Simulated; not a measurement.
A series of calculations on ThS

Part 1: Relaxation

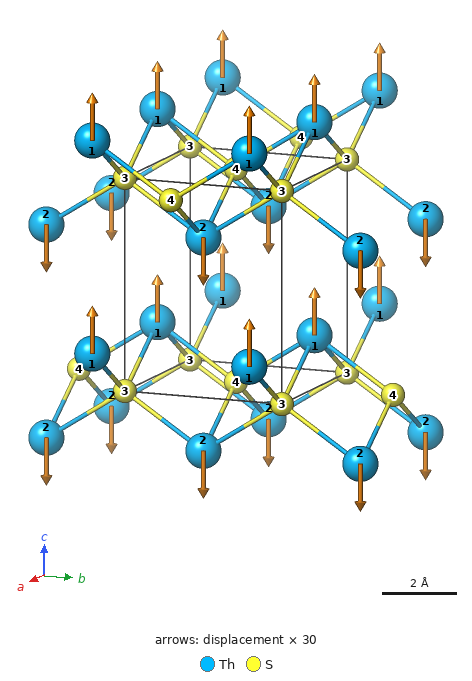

A relaxation of solid ThS (built on the PbO type) (coarse preliminary run). The starting structure is drawn; orange arrows show the displacements (the part carried along by the change of the cell is left out), magnified 30 times.

A ball-and-stick model of the cell of the calculation, seen slightly off an axis.

Case: volume 31.206 Å^3/atom.

All numbers below come from DFT PBEsol, scalar-relativistic, plane waves, PAW. Set-up: plane-wave cutoff 420 eV; k-point mesh 4 × 4 × 4; occupations gaussian; smearing width 0.05 eV; no spin polarisation; cell relaxed at fixed volume; force threshold 0.04 eV/Å; at most 40 steps.

### Which element moves most?

Thorium: up to 0.044 Å, against 0.000 Å for sulfur.

### What happened in the run?

After 2 accepted moves (4 points after the start) the energy has fallen by 6.4 meV per atom. Largest force component: 0.53 eV/Å at the start, 0.001 eV/Å at the end. The pressure goes from −0.45 to −1.76 GPa. The line search rejected the trial step at point 1 of the run, counted from 0. The SCF was repeated once at an unchanged geometry on a basis and grid sized afresh for the cell, which shifted the energy by less than 0.05 meV per atom at most. The largest moves relative to the cell, 0.044 Å, are those of Th1 and Th2. Th1 goes along +c. S stays in place. The drawn cell changes at constant volume: a = b 4.603 → 4.616 Å (+0.3 %), c 5.891 → 5.858 Å (−0.6 %). Among the contacts that change: Th1–S3 2.731 → 2.756 Å. The space group stays P4/nmm (No. 129). The run took of the order of 28 core-seconds on a shared host.

Part 2: Relaxation

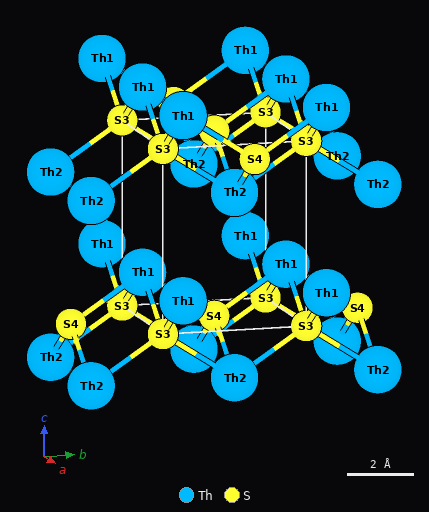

A crystal of ThS (built on the PbO type) (coarse preliminary run), before the relaxation. A ball-and-stick model of the cell of the calculation, seen slightly off an axis.

Case: volume 30.081 Å^3/atom.

Computed with DFT PBEsol, scalar-relativistic, plane waves, PAW.

The input:
```yaml
crystal:
  lattice:
    - [4.559975327, 0.0, 0.0]
    - [0.0, 4.559975327, 0.0]
    - [0.0, 0.0, 5.7867421551]
  atoms:
    - { symbol: Th, position: [0.5, 0.0, 0.2570658729] }
    - { symbol: Th, position: [0.0, 0.5, 0.7429341271] }
    - { symbol: S, position: [0.0, 0.0, 0.0] }
    - { symbol: S, position: [0.5, 0.5, 0.0] }
basis:
  ecutwfc: 420
  ecutrho_ratio: 4
kpoints:
  mp_grid: { grid: [4, 4, 4] }
hamiltonian:
  xc: pbesol
scf:
  occupations: { method: gaussian, width: 0.05 }
output:
  forces: true
  stress: true
  eigenvalues: true
relax:
  f_tol: 0.04
  max_steps: 40
  cell: { stress_tol: 0.4, fix: [volume] }
```

> What does the optimiser find from here?

The largest moves relative to the cell, 0.035 Å, are those of Th1 and Th2. Th1 goes along +c. S stays in place. The drawn cell changes at constant volume: a = b 4.560 → 4.573 Å (+0.3 %), c 5.787 → 5.753 Å (−0.6 %). Near-neighbour distances that change, for instance: Th1–S3 2.722 → 2.742 Å. The space group stays P4/nmm (No. 129). Over 1 accepted move (3 points after the start) the energy falls by 3.4 meV per atom. Largest force component: 0.41 eV/Å at the start, 0.029 eV/Å at the end. Pressure: 0.93 GPa at the start and −0.18 GPa at the end. The line search rejected the trial step at point 1 of the run, counted from 0. At 1 point the geometry stayed and the basis and grid were re-selected for the new cell (energy shift of less than 0.05 meV per atom at most each time). The run took about 21 core-seconds on a shared host.

The structure at the end:

```
CELL_PARAMETERS angstrom
4.57321 0.00000 0.00000
0.00000 4.57321 0.00000
0.00000 0.00000 5.75329
ATOMIC_POSITIONS crystal
Th 0.50000 0.00000 0.26309
Th 0.00000 0.50000 0.73691
S 0.00000 0.00000 0.00000
S 0.50000 0.50000 0.00000
```

Part 3: A change

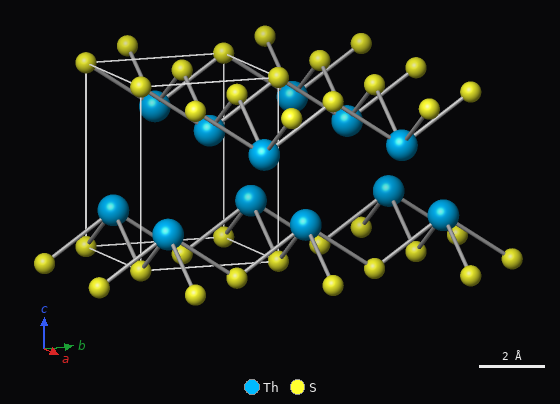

Reference structure: solid ThS (built on the PbO type). Style: ball-and-stick. Shown: the cell of the calculation, repeated 2 × 2 × 1 with one cell outlined, slightly off an axis.

Method: DFT PBEsol, scalar-relativistic, plane waves, PAW. Set-up: plane-wave cutoff 420 eV; k-point mesh 8 × 8 × 6; occupations gaussian; smearing width 0.05 eV; no spin polarisation.

The variant: The volume is changed by +3.6 %. The cell's shape and the atoms are relaxed at that volume.

Input file:
```yaml
crystal:
  lattice:
    - [4.6174340017, 0.0, 0.0]
    - [0.0, 4.6174340017, 0.0]
    - [0.0, 0.0, 5.845886802]
  atoms:
    - { symbol: Th, position: [0.5, 0.0, 0.2611506923] }
    - { symbol: Th, position: [0.0, 0.5, 0.7388493077] }
    - { symbol: S, position: [0.0, 0.0, 0.0] }
    - { symbol: S, position: [0.5, 0.5, 0.0] }
basis:
  ecutwfc: 420
  ecutrho_ratio: 4
kpoints:
  mp_grid: { grid: [8, 8, 6] }
hamiltonian:
  xc: pbesol
scf:
  occupations: { method: gaussian, width: 0.05 }
output:
  forces: true
  stress: true
  eigenvalues: true
relax:
  f_tol: 0.01
  max_steps: 40
  cell: { stress_tol: 0.1, fix: [volume] }
```

### What is the effect?

Cell: a = b 4.570 → 4.608 Å (+0.8 %), c 5.762 → 5.870 Å (+1.9 %). Volume +3.6 %. The largest moves relative to the cell, 0.030 Å, are those of Th1 and Th2. Th1 goes along −c. S stays in place. Among the bonded contacts that change: S–Th 2.744 → 2.758 Å. The space group stays P4/nmm (No. 129). Energy change: +6.8 meV per atom. The pressure goes from −0.2 to −1.8 GPa.

The changed structure in the same view:

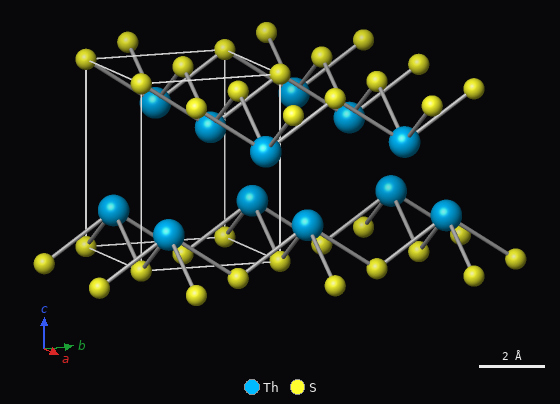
